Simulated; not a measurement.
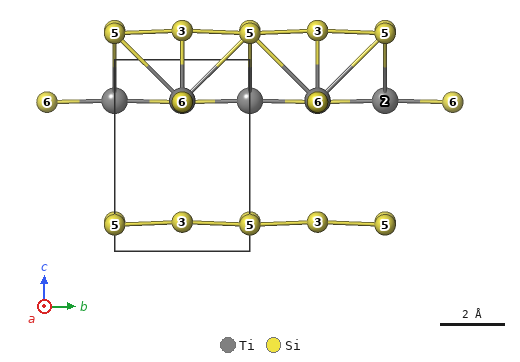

Crystalline TiSi₂ (a generated structure, set up in P4mm) (coarse preliminary run), before the relaxation. A ball-and-stick model of the cell of the calculation, repeated 1 × 2 × 1 with one cell outlined, seen along the a axis.

Theory: DFT PBE, scalar-relativistic, plane waves, PAW.

Input
```yaml
crystal:
  lattice:
    - [4.24362581, 0.0, 0.0]
    - [0.0, 4.24362581, 0.0]
    - [0.0, 0.0, 6.00695981]
  atoms:
    - { symbol: Ti, position: [0.0, 0.5, 0.78573972] }
    - { symbol: Ti, position: [0.5, 0.0, 0.78573972] }
    - { symbol: Si, position: [0.0, 0.5, 0.15198943] }
    - { symbol: Si, position: [0.5, 0.0, 0.15198943] }
    - { symbol: Si, position: [0.0, 0.0, 0.13781324] }
    - { symbol: Si, position: [0.5, 0.5, 0.7783086] }
basis:
  ecutwfc: 420
kpoints:
  mp_grid: { grid: [4, 4, 4] }
hamiltonian:
  xc: pbe
scf:
  occupations: { method: gaussian, width: 0.1 }
  lower_state_search: "off"
output:
  forces: true
  stress: true
  eigenvalues: true
relax:
  adjacent_minimum: "off"
  f_tol: 0.04
  max_steps: 70
  cell: { stress_tol: 0.4 }
```

Launched with:
```bash
dft run input.yaml --threads 1 --pin off --max-ram 2560MiB --backend cpu --events-out ev --progress --plain --runs-dir out
```

Predict the outcome.

Answer. Over 8 accepted moves (9 points after the start) the energy falls by 1447 meV per atom. Largest force component: 4.3 eV/Å at the start, 0.017 eV/Å at the end. The pressure goes from 36.56 to 0.02 GPa. At 1 point the geometry stayed and the basis and grid were re-selected for the new cell (energy shift of 0.5 meV per atom at most each time). The atom that moves furthest relative to the cell is Si6 (1.00 Å along +c). By element the largest moves are Si 1.00 Å, Ti 0.37 Å. The volume changes by −1.3 %, with a = b 4.244 → 4.560 Å (+7.5 %), c 6.007 → 5.135 Å (−14.5 %). Some distances before and after: Ti1–Si3 3.807 → 2.601 Å, Ti1–Si6 2.122 → 2.638 Å, Si3–Si6 3.089 → 2.580 Å, Si3–Si5 2.124 → 2.570 Å. New near contacts form, among them: Ti1–Si3 (3.81 → 2.60 Å), Ti2–Si4 (3.81 → 2.60 Å). Bond angles that change, for instance: Si6–Ti2–Si6 177.6° → 119.6°, Ti1–Si6–Ti1 177.6° → 119.6°, Si5–Si3–Si5 175.4° → 125.0°. The space group stays P4mm (No. 99).

Final geometry:

```xyz
6
Lattice="4.5605 0.0000 0.0000 0.0000 4.5605 0.0000 0.0000 0.0000 5.1349" Properties=species:S:1:pos:R:3 pbc="T T T"
Ti    0.0000    2.2802    3.6663
Ti    2.2802    0.0000    3.6663
Si    0.0000    2.2802    1.0651
Si    2.2802    0.0000    1.0651
Si    0.0000    0.0000    5.0136
Si    2.2802    2.2802    4.9929
```

The end point in the same view:

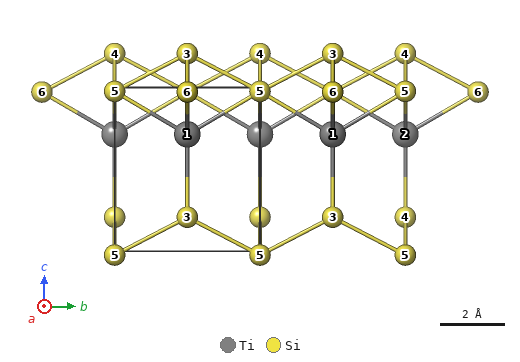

Limits of the set-up: the k-point mesh may be coarse for a cell with partly filled bands.

Timing: a run of the PBE cell relaxation behind this (6 atoms in its input) took 48 s of wall time on one thread of Arm Neoverse V2, with a peak memory of 0.34 GiB. The host was shared, and the program was a development build.
